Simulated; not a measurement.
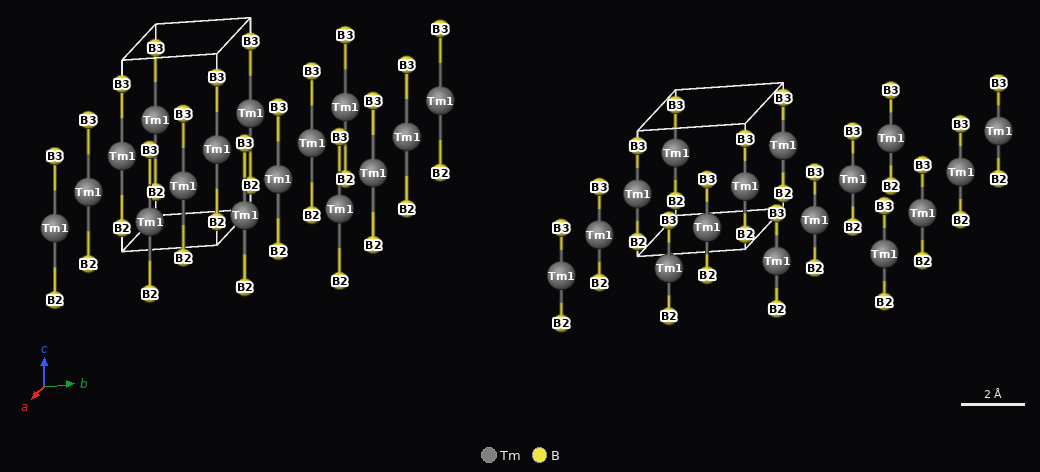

Two geometries of solid TmB₂ (a generated structure, set up in P6/mmm) (coarse preliminary run), drawn at one scale. One is the start of a relaxation, the other its converged end. The picture is a ball-and-stick view of the cell of the calculation, repeated 3 × 3 × 1 with one cell outlined, seen from a free direction.

Theory: DFT PBE, scalar-relativistic, plane waves, PAW; 4f electrons in the core of a trivalent norm-conserving potential. (plane-wave cutoff 690 eV; k-point mesh 6 × 6 × 4; occupations gaussian; smearing width 0.1 eV; no spin polarisation; cell and atoms relaxed; force threshold 0.04 eV/Å; at most 70 steps)

**Which one is relaxed?**

The left one is the relaxed one. The energy falls by 14.543 eV per cell of the calculation in 14 accepted moves (16 points after the start). The largest force component goes from 35 to 0.0092 eV/Å. The pressure goes from 107.38 to −0.01 GPa. The SCF was repeated twice at an unchanged geometry on a basis and grid sized afresh for the cell, which shifted the energy by 0.382 eV per cell of the calculation at most. The largest moves relative to the cell, 0.033 Å, are those of B2 and B3. B3 goes along −c. Tm stays in place. The drawn cell changes as follows: a = b 3.469 → 3.058 Å (−11.9 %), c 4.354 → 6.636 Å (+52.4 %); the volume changes by +18.4 %. Among the contacts that change: Tm1–B2 2.694 → 4.140 Å, Tm1–B2 (another image) 1.659 → 2.496 Å, B2–B3 1.035 → 1.643 Å, Tm1–Tm1 3.469 → 3.058 Å. The space group stays P6/mmm (No. 191). Cost: 38 s on 1 thread of Arm Neoverse V1, on a shared host, peak memory 0.32 GiB.
